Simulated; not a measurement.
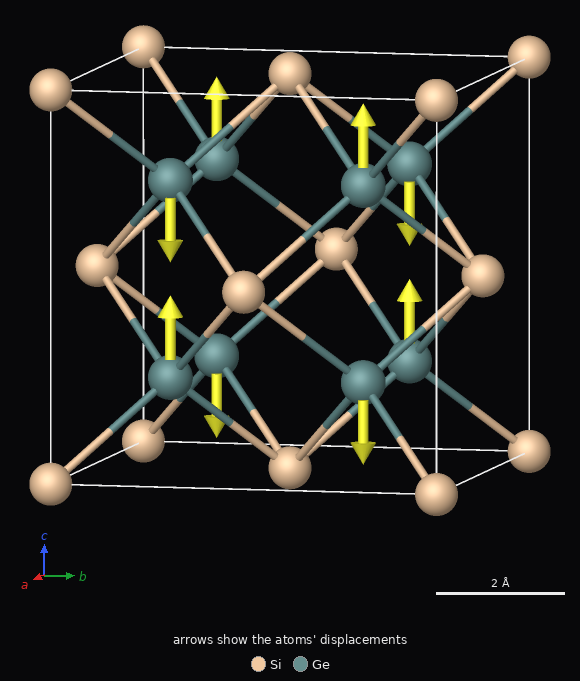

Phonons of crystalline SiGe2 (a generated structure), space group Fm-3m (No. 225), at the zone centre. The optical levels lie at 128 (×3), 216 (×3) cm⁻¹. One mode is drawn. The yellow arrows give the relative displacements of the atoms. A ball-and-stick model of the conventional cell (4 times the calculation's cell), seen slightly off an axis. Lengths and directions refer to the drawn axes.

All numbers below come from DFT PBE, scalar-relativistic, plane waves, PAW. Set-up: plane-wave cutoff 420 eV; k-point mesh 12 × 12 × 12; occupations fermi dirac; smearing width 0.15 eV; no spin polarisation.

The frequencies depend somewhat on the k-mesh and the smearing.

> Which of these frequencies is the drawn mode's?

The level at 128 cm⁻¹. This is the T₂g mode (triply degenerate; one member of the set is drawn), the lowest optical level, Raman-active by symmetry. The Si atoms stay at rest; atoms of one kind move against one another, with no net shift of their sublattice.

Run time: the PBE phonon run behind this needed 48 s on one thread (processor not recorded). The program was a development build.
